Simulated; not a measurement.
## Band-structure calculation, with input and output: GaN (part 2 of 2)

Continued. System: GaN (F-43m, 2 atoms in the cell). Method: DFT, r2SCANh, plane waves, PAW, no spin polarisation; cutoff 500 eV, 6×6×6 k-mesh, fixed occupations. The structure was built on a prototype by a generator. The geometry comes from this level: r2SCAN.

Geometry of the input (Å; fractional positions):
```
0.0000  2.2490  2.2490
2.2490  0.0000  2.2490
2.2490  2.2490  0.0000
Ga 0.0000  0.0000  0.0000
N  0.2500  0.2500  0.2500
```

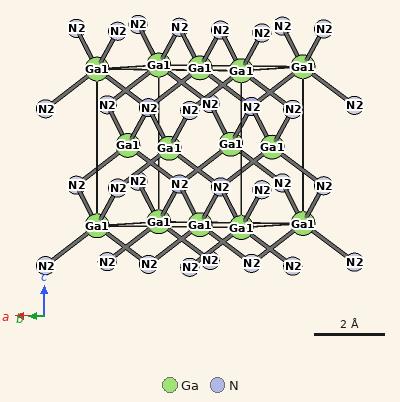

The input geometry (ball-and-stick view of the cell 4 times as large as that of the calculation, set on its symmetry axes, seen at an oblique angle; neighbours outside the cell are drawn fainter; atoms are numbered from 1 in the order of the input).

**Output, continued**
```
--- Band table (eV; the first three rows and the last of 16) ---
  k-point 0: bands = ["-8.2536", "-5.7289", "-5.7289", "-5.7289", "-5.3881", "-5.3881", "9.0326", "9.0326", "9.0326", "11.9152", "20.9434", "20.9434", "20.9434"]
  k-point 1: bands = ["-7.9779", "-5.6943", "-5.6943", "-5.5748", "-5.3895", "-5.3895", "6.6661", "8.7430", "8.7430", "13.5855", "19.8882", "21.3242", "21.3242"]
  k-point 2: bands = ["-7.5378", "-5.6459", "-5.6459", "-5.3692", "-5.3692", "-4.8488", "3.3721", "8.2295", "8.2295", "14.8529", "19.2867", "21.2238", "21.2238"]
  k-point 15: bands = ["-7.2400", "-5.5733", "-5.5181", "-5.4092", "-5.3497", "-3.4111", "2.9445", "5.3720", "5.4262", "15.5317", "18.5858", "22.0350", "22.1048"]
```

**File bands.tsv**
```
# k_distance	band_0	band_1	band_2	band_3	band_4	band_5	band_6	band_7	band_8	band_9	band_10	band_11	band_12
# fermi_ev = 9.032561
# lock_threshold_ev = 1e-6
# [0, 0, 0] at k_distance = 0.000000
# [-0.5, -0.5, 0] at k_distance = 1.396914
# [-0.375, -0.375, 0.25] at k_distance = 1.890797
# [-0.375, 0, 0.375] at k_distance = 2.746229
# [0, 0, 0.5] at k_distance = 3.601660
# [-0.5, -0.25, 0.25] at k_distance = 4.589427
# levels_relative_to = fermi_ev
# free_energy_ev = -4175.810344
# largest_residual_norms_ev = 1.287e-3 2.091e-3 1.649e-3 3.977e-3 1.469e-3 8.313e-4 2.935e-4 3.417e-4 5.120e-4 9.494e-4 8.883e-4 9.035e-4 1.320e-3
0.000000	-17.286129	-14.761485	-14.761485	-14.761485	-14.420667	-14.420667	0.000000	0.000000	0.000000	2.882636	11.910819	11.910819	11.910819
1.396914	-16.273952	-14.645881	-14.454132	-14.454132	-14.344713	-12.649650	-6.426397	-2.879680	-2.879680	4.442843	8.105384	13.560654	16.007935
1.890797	-16.283607	-14.624912	-14.501270	-14.488619	-14.382734	-12.495449	-6.120838	-4.509475	-2.315953	6.196704	9.500611	12.830012	14.670637
2.746229	-16.283607	-14.624912	-14.501270	-14.488619	-14.382734	-12.495449	-6.120838	-4.509475	-2.315953	6.196704	9.500611	12.830012	14.670637
3.601660	-16.432386	-14.667380	-14.667380	-14.377345	-14.377345	-13.100736	-7.398956	-1.033952	-1.033952	6.012317	10.360600	11.863147	11.863147
4.589427	-16.272054	-14.591029	-14.579663	-14.424911	-14.409134	-12.376509	-5.928248	-3.955334	-3.816487	7.488722	10.166443	11.872346	12.691743
```

**File rho_z.tsv**
```
# z_ang	rho[e/angstrom^3]
# format = dft-planar-average/11
# lattice	0.000000000	2.248952657	2.248952657
# lattice	2.248952657	0.000000000	2.248952657
# lattice	2.248952657	2.248952657	0.000000000
# sites	2
# site	31	0.000000000	0.000000000	0.000000000
# site	7	1.124476328	1.124476328	1.124476328
0.000000	2.195259e0
0.132521	2.063209e0
0.265042	1.669509e0
0.397562	1.272763e0
0.530083	1.011308e0
0.662604	8.697460e-1
0.795125	7.833883e-1
0.927646	7.084202e-1
1.060166	6.265181e-1
1.192687	5.333365e-1
1.325208	4.357436e-1
1.457729	3.468029e-1
1.590250	2.757193e-1
1.722770	2.240000e-1
1.855291	1.895461e-1
1.987812	1.708971e-1
2.120333	1.681163e-1
2.252854	1.840542e-1
2.385375	2.276498e-1
2.517895	3.221593e-1
2.650416	5.166669e-1
2.782937	8.736587e-1
2.915458	1.395310e0
3.047979	1.925687e0
```

**File v_z.tsv**
```
# z_ang	v_es[eV]	v_tot[eV]
# format = dft-planar-average/11
# xc	r2scanh
# density_cutoff_ev	2000
# datasets	Ga=:simpson_from_first_knot:soft:fock:shift=0	N=:simpson_from_first_knot:soft:fock:shift=0
# lattice	0.000000000	2.248952657	2.248952657
# lattice	2.248952657	0.000000000	2.248952657
# lattice	2.248952657	2.248952657	0.000000000
# sites	2
# site	31	0.000000000	0.000000000	0.000000000
# site	7	1.124476328	1.124476328	1.124476328
0.000000	2.832829e0	-9.211518e0
0.132521	1.837800e0	-1.067064e1
0.265042	6.911421e-1	-1.218644e1
0.397562	-3.430713e-1	-1.339741e1
0.530083	-9.795814e-1	-1.394848e1
0.662604	-9.679648e-1	-1.371055e1
0.795125	-1.607937e-1	-1.259112e1
0.927646	1.424425e0	-1.057116e1
1.060166	3.574523e0	-7.921356e0
1.192687	5.922302e0	-5.031934e0
1.325208	8.126704e0	-2.163750e0
1.457729	9.972291e0	4.062291e-1
1.590250	1.124747e1	2.339863e0
1.722770	1.178081e1	3.422779e0
1.855291	1.165443e1	3.662578e0
1.987812	1.107503e1	3.283136e0
2.120333	1.006932e1	2.376898e0
2.252854	8.762166e0	1.003925e0
2.385375	7.413145e0	-5.900039e-1
2.517895	6.217988e0	-2.268780e0
2.650416	5.258951e0	-4.016664e0
2.782937	4.523409e0	-5.576427e0
2.915458	3.978707e0	-6.801187e0
3.047979	3.510763e0	-7.931255e0
```

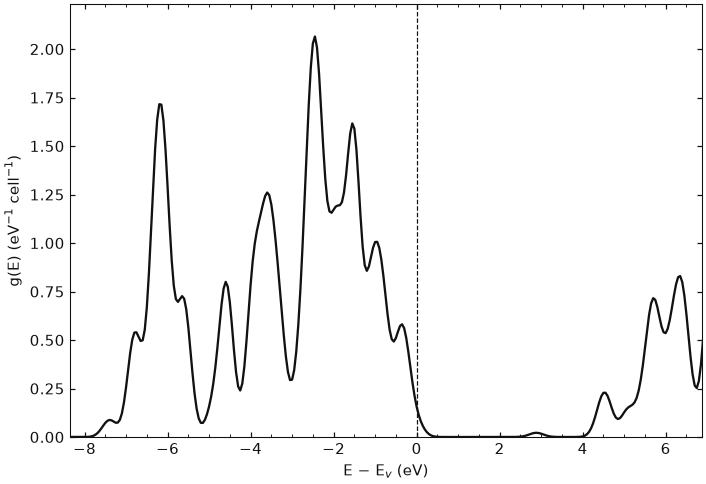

Density of states (the curve is built from the levels of the k mesh with Gaussians 0.4 eV wide, which also blur the band edges), with energies from the valence-band top. There is a gap of 2.88 eV on the k-point mesh. Small ripples come from the finite k-point mesh.

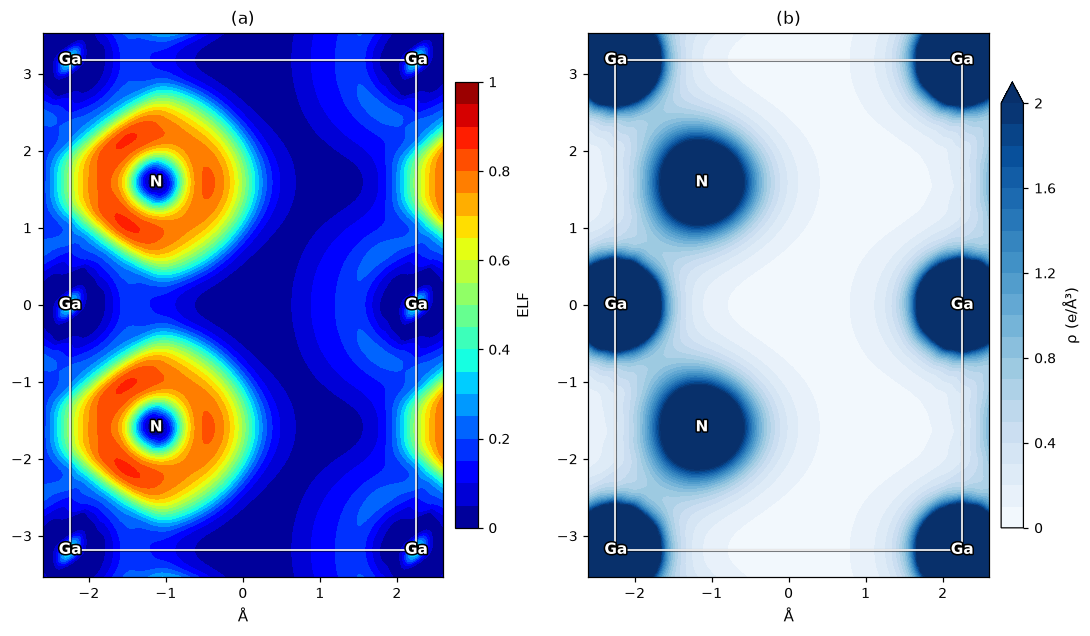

(a) ELF; (b) valence pseudo-density on the (110) plane of the conventional cell. Atoms in the plane: Ga and N. Ga–N (1.95 Å): ρ is about 0.75 e/Å³ halfway; the ELF is about 0.50 at the midpoint. Away from the nuclei the density in this plane falls to 0.04 e/Å³ at its lowest. The plotted fields are those of the smooth pseudo-waves, so they aren't physical inside the PAW spheres.

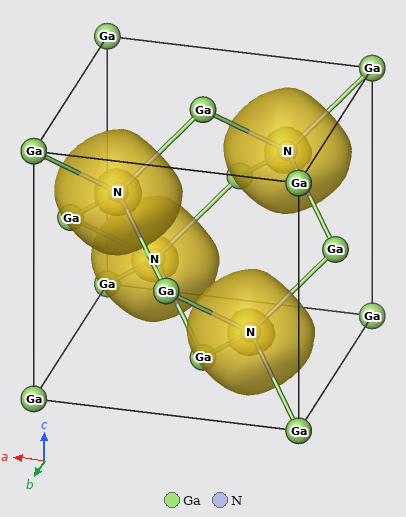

Isosurface of the ELF at 0.6 (yellow), seen at an oblique angle. Core shells and regions of very low density are left out. Sticks mark near contacts. The outline is the cell set on symmetry axes. Along the contacts the grid gives the following. Ga–N (1.95 Å): the ELF is about 0.50 at the midpoint.

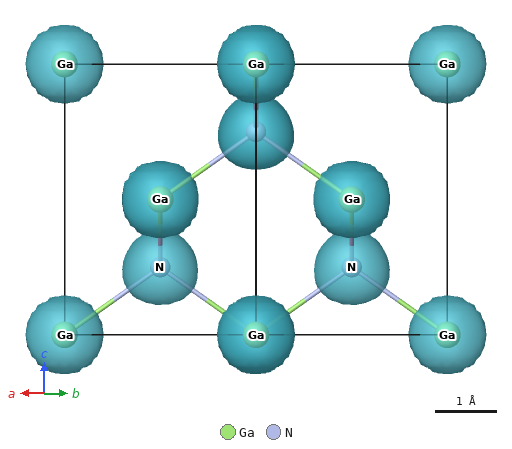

Isosurface of the valence pseudo-density at 1.5 e/Å³ (cyan), seen along [110]. Sticks mark near contacts. The outline is the cell set on symmetry axes. At this value the density breaks into separate islands; it holds about 60 % of the electrons treated as valence (semicore included). It is pinched off along the Ga–N (1.95 Å) contacts. On the grid the lowest density along these lines, outside the cores, is 0.72 e/Å³ (Ga–N, 1.95 Å).

Cost: the r2SCANh single point behind this (2 atoms in its input) took 16 s (wall time) on 4 threads of Arm Neoverse V1, with a peak memory of 0.89 GiB. The command was `dft run input.yaml --threads 4 --pin off --max-ram 7372MiB --backend cpu --events-out ev --progress --plain --runs-dir out`. The host was shared, so the time is rough. The program was a development build.
